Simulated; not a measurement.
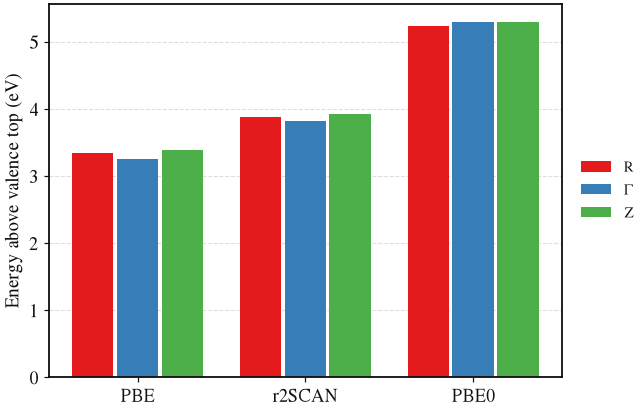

Lowest conduction level at each named k point, counted from the valence-band top at Γ, by several methods on one cell of Al₂GaN₃ (ordered alloy on zincblende lattice), space group Imm2, 6 atoms in the primitive cell, relaxed with r2SCAN; a = 5.40 Å, b = 5.40 Å, c = 5.40 Å, α = 146.43°, β = 59.97°, γ = 131.85°. All runs are without spin-orbit coupling and carry no moments. In reduced coordinates of the cell that was run, R is (0, 0, −0.5) and Z is (−0.5, 0.5, −0.5). The cell is at 5 GPa in PBE.

| method | program | R (eV) | Γ (eV) | Z (eV) |
| --- | --- | --- | --- | --- |
| PBE | unnamed code | 3.34 | 3.26 | 3.39 |
| r2SCAN | unnamed code | 3.88 | 3.82 | 3.93 |
| PBE0 | unnamed code | 5.24 | 5.30 | 5.30 |

**What does HSE06 give? It was run as: HSE06, built-in PAW set, 6×6×6 k mesh, 420 eV cutoff, fixed occupations.**

HSE06 screens off the long-range part of PBE0's exact exchange, so it lies between PBE and PBE0, here 0.73 eV under PBE0 at R. HSE06 gives 4.51 eV at R, 4.59 eV at Γ and 4.56 eV at Z, which is +1.17 eV from PBE at R.

**Does HSE06 shift these levels rigidly from PBE?**

The shifts are +1.17 eV at R, +1.33 eV at Γ and +1.17 eV at Z, and at points that aren't plotted +1.51 eV (T), +1.51 eV (S), +1.22 eV (X), +1.31 eV (Y) and +1.34 eV (W): over the named points that both runs hold, a spread of 0.34 eV on a mean of 1.32 eV, so one shift describes them only roughly.

**How do the methods rank at R?**

From low to high: PBE 3.34, r2SCAN 3.88, HSE06 4.51, PBE0 5.24 eV.

Settings. PBE: built-in PAW set, 10×10×10 k mesh, 420 eV cutoff, Fermi-Dirac smearing of 0.02 eV. r2SCAN: built-in PAW set, 10×10×10 k mesh, 500 eV cutoff, fixed occupations. PBE0: built-in PAW set, 6×6×6 k mesh, 420 eV cutoff, fixed occupations.

The cell was built by a generator and needn't be a form met in nature. r2SCAN, HSE06 and PBE0: the PAW data sets were made with another functional. LDA, GGA and most meta-GGA functionals understate gaps. HSE06 and PBE0: the k mesh is thin for exact exchange. In reduced coordinates of the cell that was run, T is (0, −0.5, 0), S is (−0.5, 0, 0), X is (0.278, −0.278, −0.278), Y is (−0.305, −0.305, 0.305) and W is (−0.25, −0.25, −0.25).

Wall-clock times with 6 atoms in the input: PBE band structure, 8.3 s; r2SCAN single point, 15 s; PBE0 single point, 95 s; HSE06 single point, 1.7 min. They ran on 4 threads of Arm Neoverse V2. Launch command: `dft run input.yaml --threads 4 --pin off --max-ram 6451MiB --backend cpu --events-out ev --progress --plain --runs-dir out`. This isn't a like-for-like benchmark. The hosts were shared, and the program was a development build.
